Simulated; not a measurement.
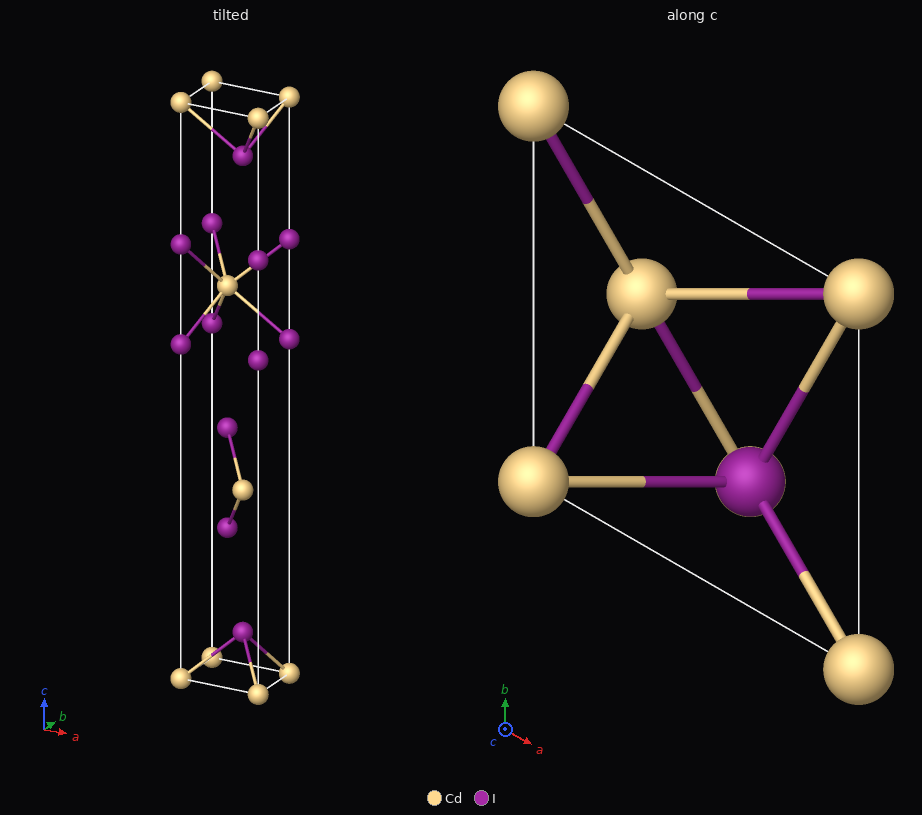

The structure above is drawn in ball-and-stick style and viewed slightly off an axis and along the c axis. Atoms at the boundary of the conventional unit cell (the box) are drawn once for each face, edge or corner they touch.

CdI2, space group R3m (No. 160), a = 4.127 Å, b = 4.127 Å, c = 21.726 Å, α = 90.00°, β = 90.00°, γ = 120.00°. Origin of the cell: a structure type filled with these elements by a generator (whether the compound takes this form wasn't checked). Earlier steps of the study may have refined or changed the cell and positions. It went into a calculation with the program.

This one geometry was computed with an electronic-structure code (DFT, plane waves, PAW) at four levels of theory: LDA, PBE, r2SCAN and PBE with spin-orbit coupling.

Which level gives the highest pressure at this volume, and what does that say about its equilibrium volume?

Highest: PBE (1.5 GPa) and PBE with spin-orbit coupling (1.6 GPa), which points to the largest equilibrium volume. Lowest, with the smallest volume: LDA (-2.1 GPa). Levels within 0.5 GPa of each other can't be told apart.

How does the band gap change with the level of theory?

PBE with spin-orbit coupling: a gap of 1.34 eV, indirect; LDA: a gap of 1.48 eV, indirect; PBE: a gap of 1.72 eV, indirect; r2SCAN: a gap of 2.10 eV, indirect.

Collect the results in a table.

| level | cutoff (eV) | k-mesh of the run's cell | gap (eV) | pressure (GPa) |
| --- | --- | --- | --- | --- |
| LDA | 420 | 8×8×8 | 1.48 | -2.1 |
| PBE | 420 | 8×8×8 | 1.72 | 1.5 |
| r2SCAN | 500 | 8×8×8 | 2.10 | 0.8 |
| PBE with spin-orbit coupling | 420 | 8×8×8 | 1.34 | 1.6 |

Gaps are taken on the k-mesh, the band path or extra points of each run.

Cost: 4 timed runs behind this (inputs of 3 atoms) took 20 s to 2.3 min of wall time each, on 2 threads of Arm Neoverse N1. Among them: LDA single point, 20 s; PBE band structure, 29 s; r2SCAN single point, 55 s. Launch command: `dft run input.yaml --threads 2 --pin off --max-ram 2211MiB --backend cpu --events-out ev --progress --plain --runs-dir out`. The times give a sense of scale, and aren't a controlled comparison. The hosts were shared, so the times are rough. The program was a development build.
